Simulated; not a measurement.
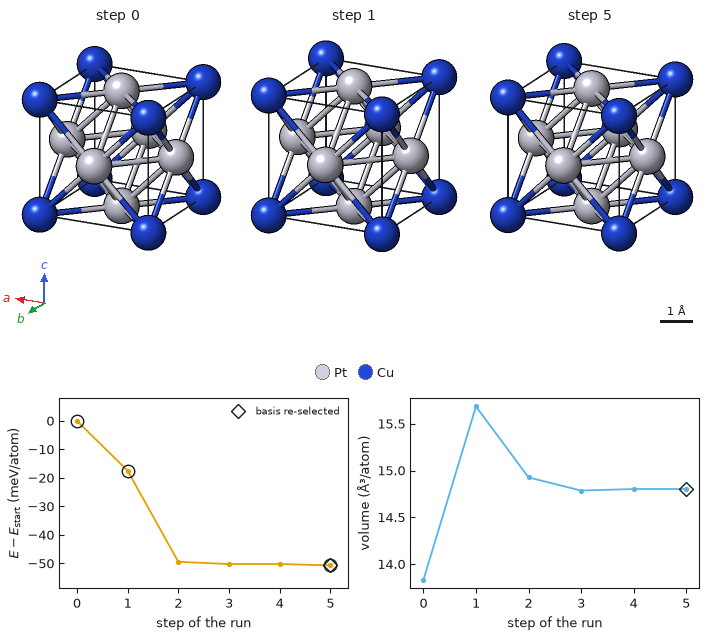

Frames of a relaxation of a crystal of CuPt3 (a generated structure, set up in Pm-3m), marked on the history of the run. The picture is a ball-and-stick view of the cell of the calculation, seen from a free direction.

The start is a swapped structure.

Theory: DFT, PAW plane waves, PBE. (plane-wave cutoff 420 eV; k-point mesh 9 × 9 × 9; occupations fermi dirac; smearing width 0.1046 eV; no spin polarisation; cell and atoms relaxed; at most 40 steps)

### What happens along the run?

The energy falls by 50.7 meV per atom in 4 accepted moves (5 points after the start). All forces vanish by symmetry, so only the cell relaxes. The pressure goes from 18.02 to −0.03 GPa. At 1 point the geometry stayed and the basis and grid were re-selected for the new cell (energy shift of 0.5 meV per atom at most each time). The atoms keep their places relative to the cell (all moves are under 0.005 Å). Cell: a = b = c 3.811 → 3.898 Å (+2.3 %). Volume +7.0 %. Some distances before and after: Pt–Pt 2.694 → 2.756 Å, Cu–Pt 2.694 → 2.756 Å. The space group stays Pm-3m (No. 221). From step 0 to 1: volume +13.4 %, energy −17.5 meV per atom. From step 1 to 5: volume −5.6 %, energy −33.2 meV per atom.

```csv
step,"E − E(0), meV/atom","pressure, GPa","volume, Å³/atom",note
0,0.00,18.02,13.833,
1,-17.46,-11.02,15.685,
2,-49.43,-1.81,14.927,
3,-50.20,0.25,14.786,
4,-50.21,0.00,14.803,
5,-50.67,-0.03,14.803,"same geometry, new basis"
```

Cost: the run behind this (4 atoms in its input) took 26 s on 2 threads of Arm Neoverse V1, with a peak memory of 0.4 GiB. The command was `dft run input.yaml --threads 2 --pin off --max-ram 2560MiB --backend cpu --events-out ev --progress --plain --runs-dir out`. The host was shared with other jobs. The program was a development build.
